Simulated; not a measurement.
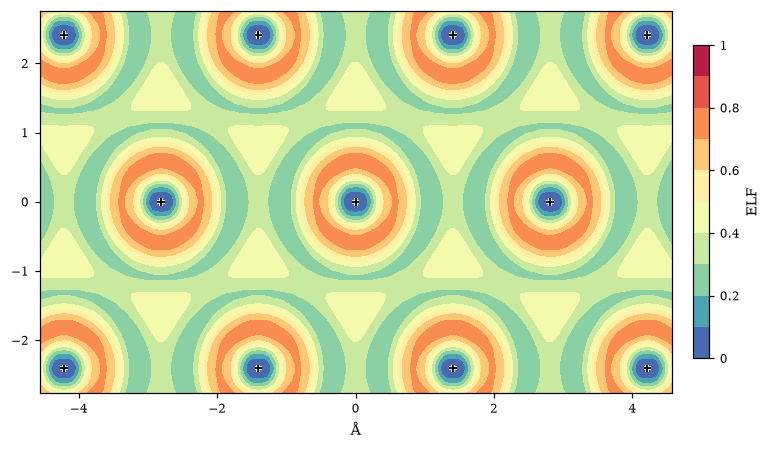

The electron localisation function on a plane through atoms (crosses mark nuclei in the plane).

Computed with DFT, PAW plane waves, PBE.

Candidates:
A. YRh, a = 3.60 Å, b = 3.60 Å, c = 3.60 Å, α = 90.00°, β = 90.00°, γ = 90.00°. Space group Pm-3m; built by placing these elements on a known structure type; computed pressure about −11 GPa in this cell; computed without spin polarisation.
B. DyB$_{6}$, a = 4.02 Å, b = 4.02 Å, c = 4.02 Å, α = 90.00°, β = 90.00°, γ = 90.00°. Space group Pm-3m; built by placing these elements on a known structure type; not relaxed (largest force 0.7 eV/Å); computed pressure about 14 GPa in this cell; computed without spin polarisation; not the lowest SCF solution found, which lies 501 meV/atom lower; no Hubbard U on the f states and no spin–orbit coupling.
C. W, a = 3.41 Å, b = 3.41 Å, c = 2.81 Å, α = 90.00°, β = 90.00°, γ = 90.00°. Space group I4/mmm; built by placing these elements on a known structure type; computed pressure about 2 GPa in this cell.

Q: Which candidate gave the map?

A: Candidate C: W on the (110) plane of the conventional cell, which holds W. W–W (2.79 Å): the ELF is about 0.40 at the midpoint.

Run times: 3 timed runs behind this took 11 to 42 s of wall time each, on one thread (processor not recorded). The program was a development build.
